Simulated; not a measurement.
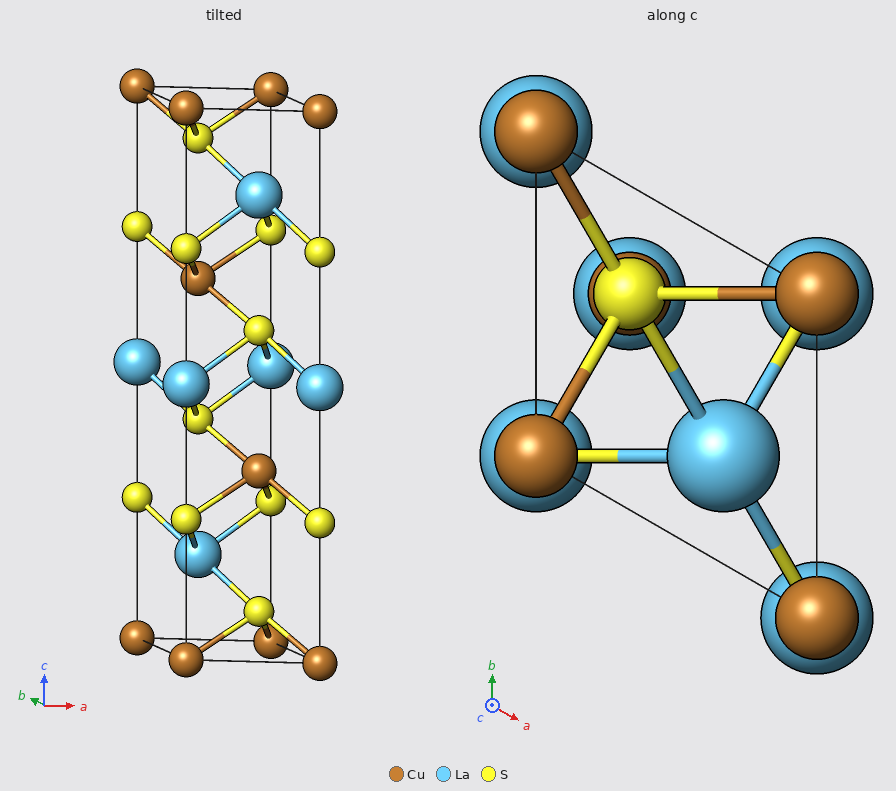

Crystal structure, ball-and-stick style, seen slightly off an axis and along the c axis. The lines enclose the conventional unit cell; boundary atoms appear with their images.

LaCuS2, α-NaFeO₂ type, space group R-3m (No. 166), a = 4.338 Å, b = 4.338 Å, c = 17.963 Å, α = 90.00°, β = 90.00°, γ = 120.00°. It goes back to a structure type filled with these elements by a generator (whether the compound takes this form wasn't checked). The cell was then strained or its atoms displaced on purpose. It went into a calculation with the program.

This one geometry was computed with an electronic-structure code (DFT, plane waves, PAW) at three levels of theory: PBE, HSE06 and r2SCAN. It was relaxed with r2SCAN and then strained.

**How does the band gap change with the level of theory?**

PBE: a gap of 1.50 eV, indirect; r2SCAN: a gap of 2.01 eV, indirect; HSE06: a gap of 2.88 eV, indirect.

**Collect the results in a table.**

| level | cutoff (eV) | k-mesh of the run's cell | gap (eV) | pressure (GPa) |
| --- | --- | --- | --- | --- |
| PBE | 420 | 8×8×8 | 1.50 | -6.8 |
| HSE06 | 420 | 6×6×6 | 2.88 | -6.9 |
| r2SCAN | 500 | 8×8×8 | 2.01 | -7.3 |

Gaps are taken on the k-mesh, the band path or extra points of each run.

Wall times with 4 atoms in the input: PBE single point, 4.1 s; r2SCAN single point, 8.6 s; HSE06 single point, 4.3 min. They ran on 4 threads (processor not recorded). This isn't a like-for-like benchmark. The program was a development build.
